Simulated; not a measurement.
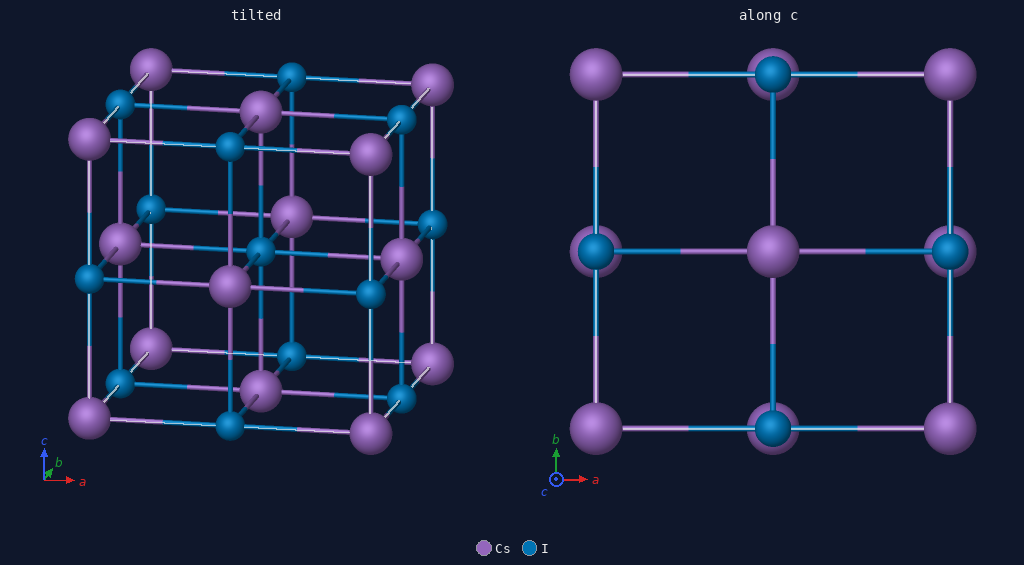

Ball-and-stick drawing of the structure, looking slightly off an axis and along the c axis. Atoms at the boundary of the conventional unit cell (the box) are drawn once for each face, edge or corner they touch. Cell: a = 7.39 Å, b = 7.39 Å, c = 7.39 Å, α = 90.00°, β = 90.00°, γ = 90.00°.

Note that this is a generated cell, made by putting these elements into a known structure type (the compound may or may not exist in this form), and that it hasn't been relaxed. It was the input of a calculation with the program.

> Characterise what is shown.

The material is CsI. Its lattice is face-centred cubic, its space group Fm-3m (No. 225). The prototype is rock salt (NaCl type). The cell has 8 atoms, namely 4 Cs, 4 I. Cs is coordinated by six I in an octahedral arrangement at about 3.7 Å. Each I atom has six Cs in an octahedral arrangement at about 3.7 Å around it. The bonds build a three-dimensional framework.

The calculation used DFT, PAW plane waves, PBE, spin-orbit, with plane waves up to 420 eV, k-points about 0.25 Å⁻¹ apart, Fermi-Dirac smearing of 0.1 eV, no moments seeded, so the run stays non-magnetic, spinor wavefunctions.

> Is it conducting or gapped at this level?

An insulator at this level, with a gap of 3.93 eV on the k-mesh.

> How are the electrons shared out in a Bader analysis?

Cs +0.77 e; I -0.77 e.

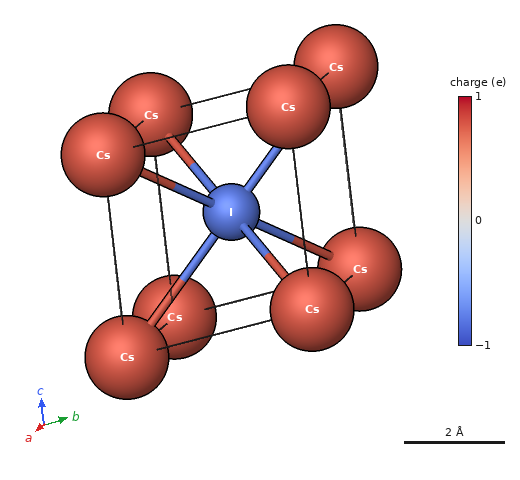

The atoms coloured by those charges. The run's cell of 2 atoms is drawn, so axes and origin can differ from the first picture.

> Are forces and stress small enough to call this relaxed?

No. All forces vanish to within 0.01 eV/Å. The pressure is 2.4 GPa, so the cell would expand.

The run behind this (2 atoms in its input) needed 16 s of wall time on 2 threads (processor not recorded). The program was a development build.
